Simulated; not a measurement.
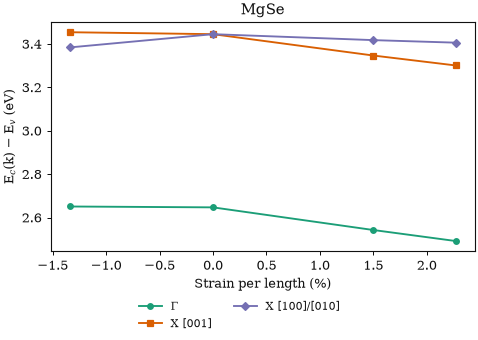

Lowest conduction level at each named k point, counted from the valence-band top at Γ.

System: zincblende MgSe, space group F-43m (No. 216), 2 atoms in the primitive cell, relaxed with r2SCAN; unstrained, cubic a = 5.947 Å. The cell is strained biaxially in the xy plane; the length along z is relaxed again with r2SCAN. Points keep the names of the unstrained cell; those that the strain makes unlike carry their directions on the cubic axes x, y, z. Computed with an electronic-structure code: PBE, built-in PAW set, no spin polarisation, no spin-orbit coupling, 8×8×8 k mesh, 420 eV cutoff, Fermi-Dirac smearing of 0.02 eV.

How does the strain split the X points of the conduction band?

Answer. Unstrained, the X points are equivalent. At +2.27 % the lowest conduction level is 3.30 eV at X [001] and 3.41 eV at X [100]/[010] above the valence top, a splitting of 0.10 eV, or 46 meV for each 1 % of strain on average.

Which of these conduction levels is lowest, and does that change?

Answer. The lowest is the one at Γ, over the whole range, so among these points the gap stays direct.

The values:
```
 strain  Γ (eV)  X [001] (eV)  X [100]/[010] (eV)
−1.34 %    2.65          3.45                3.38
    0 %    2.65          3.45                3.45
 +1.5 %    2.54          3.35                3.42
+2.27 %    2.49          3.30                3.41
```

The strain splits the threefold valence top at Γ, and levels count from its highest part. Spin-orbit coupling is left out, which matters for Se. LDA, GGA and most meta-GGA functionals understate gaps. The usual form of MgSe is rocksalt.

Run times: 4 timed runs behind this (PBE single point; inputs of 2 atoms) needed 1.2 to 1.8 s of wall time each, on 4 threads of Arm Neoverse V1 (where recorded). Launch command of the longest: `dft run input.yaml --threads 4 --pin off --max-ram 4608MiB --backend cpu --events-out ev --progress --plain --runs-dir out`. Some hosts were shared, and the program was a development build.
